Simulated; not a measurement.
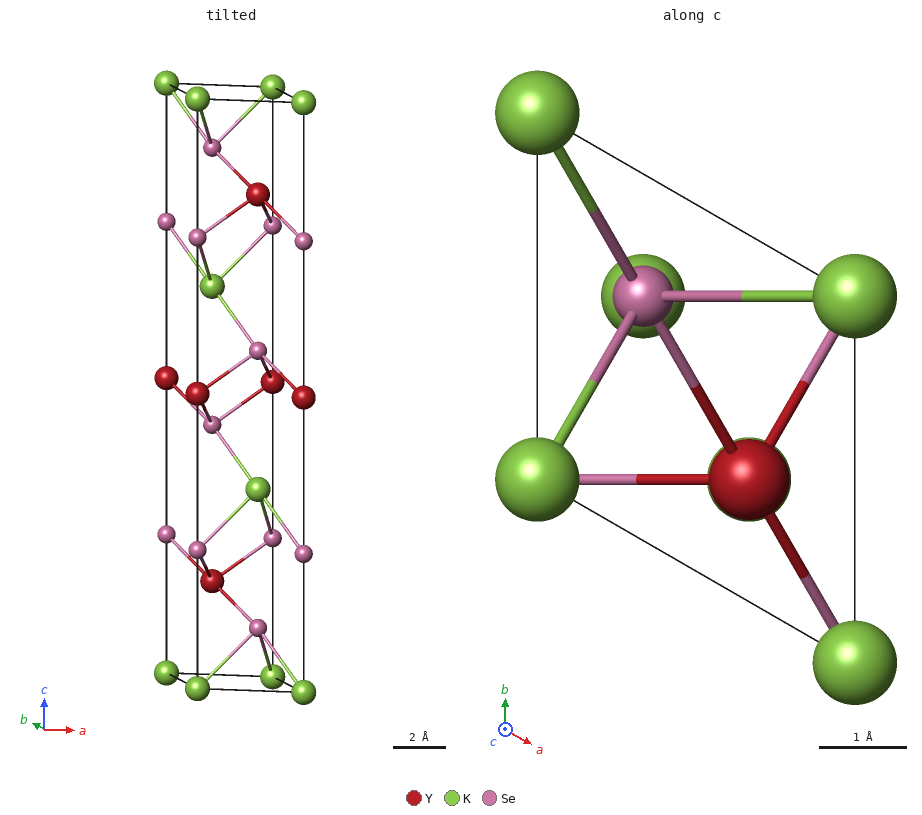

Structure drawing (ball-and-stick), viewed slightly off an axis and along the c axis. The conventional unit cell is drawn as a box. Cell: a = 4.21 Å, b = 4.21 Å, c = 23.02 Å, α = 90.00°, β = 90.00°, γ = 120.00°.

The initial geometry was a generated cell, made by putting these elements into a known structure type (the compound may or may not exist in this form). This is the structure after a relaxation with DFT, PAW plane waves, PBE.

### What can be read from this drawing?

Formula: KYSe2. Its lattice is rhombohedral (trigonal R), its space group R-3m (No. 166). In terms of structure types, this is α-NaFeO₂ type. One cell contains 3 K, 3 Y, 6 Se, 12 atoms in all. The Y atoms are each bonded to six Se in an octahedral arrangement at about 2.9 Å. Each K is bonded to six Se in a distorted octahedral arrangement at about 3.3 Å. Each Se is bonded to three Y and three K in a distorted octahedral arrangement (about 2.9 Å to Y, 3.3 Å to K). With all bonds counted the structure is a three-dimensional framework. Leaving out the bonds to K, what remains is YSe2 layers parallel to (001).

Run with DFT, PAW plane waves, PBE and these settings: plane-wave cutoff 420 eV, k-points about 0.30 Å⁻¹ apart, Fermi-Dirac smearing of 0.024 eV, no spin polarisation.

### What does the calculation say: metal or gapped?

A semiconductor at this level, with a gap of 1.96 eV on the k-mesh.

### List the Bader charges.

K +0.79 e; Y +1.89 e; Se -1.34 e.

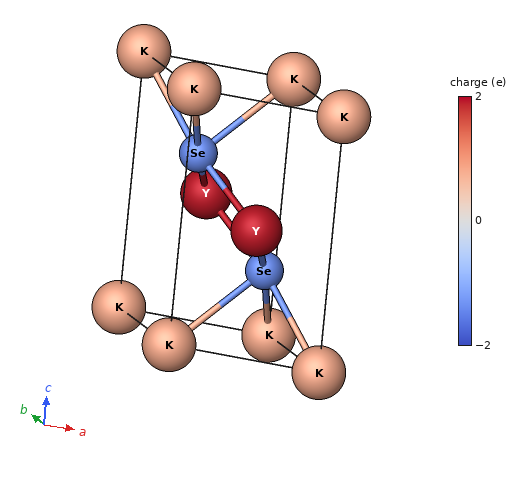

The atoms coloured by those charges. The run's cell of 4 atoms is drawn, so axes and origin can differ from the first picture.

### Has the structure come to rest?

Yes. The largest force is 0.01 eV/Å. The pressure is 0.0 GPa, close to zero.

Run time: the run behind this (4 atoms in its input) took 24 s (wall time) on 2 threads of Arm Neoverse V2, with a peak memory of 0.46 GiB. The command was `dft run input.yaml --threads 2 --pin off --max-ram 2560MiB --backend cpu --events-out ev --progress --plain --runs-dir out`. The host was shared, so the time is rough. The program was a development build.
